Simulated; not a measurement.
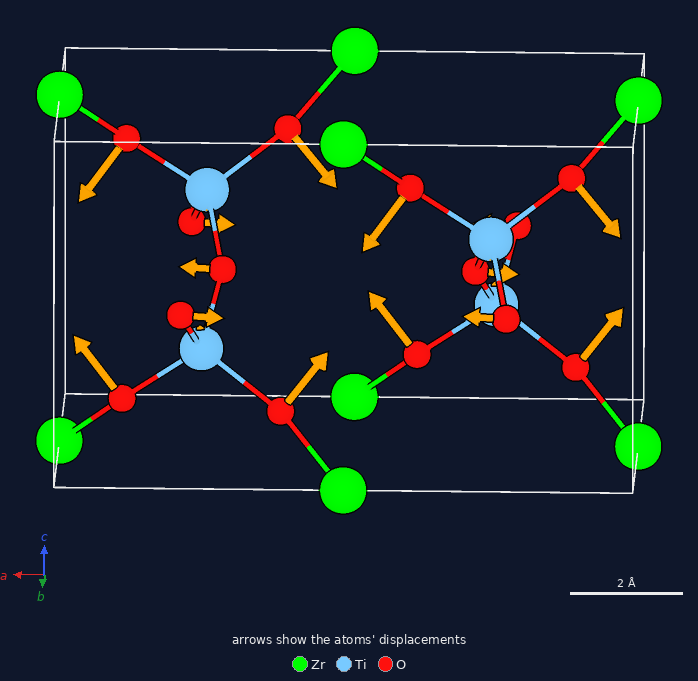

One vibrational mode of crystalline ZrTi2O6 (a generated structure) at the zone centre. The orange arrows are the displacements of the atoms (eigenvector over the root of the mass), of arbitrary overall length and sign. A ball-and-stick model of the conventional cell (2 times the calculation's cell), seen from a free direction. Lengths and directions refer to the drawn axes.

Theory: DFT PBE, scalar-relativistic, plane waves, PAW. (plane-wave cutoff 420 eV; k-point mesh 6 × 6 × 4; occupations fixed; no spin polarisation)

Frequencies are those without the non-analytic (LO–TO) term.

Describe the mode and give its frequency.

Answer. This is the A mode at 275 cm⁻¹, optical level 11 of 24, counted from below, infrared- and Raman-active by symmetry. The Zr atoms stay at rest; atoms of one kind move against one another, with no net shift of any sublattice; it mainly bends the O–Zr, O–Ti bonds; the kinetic energy is shared as O 99 %, Ti 1 %.

Run time: the PBE phonon run behind this took 4.6 min of wall time on 4 threads of Intel Xeon 6975P-C (Granite Rapids), with a peak memory of 3 GiB. The host was shared, so the time is rough. The program was a development build.
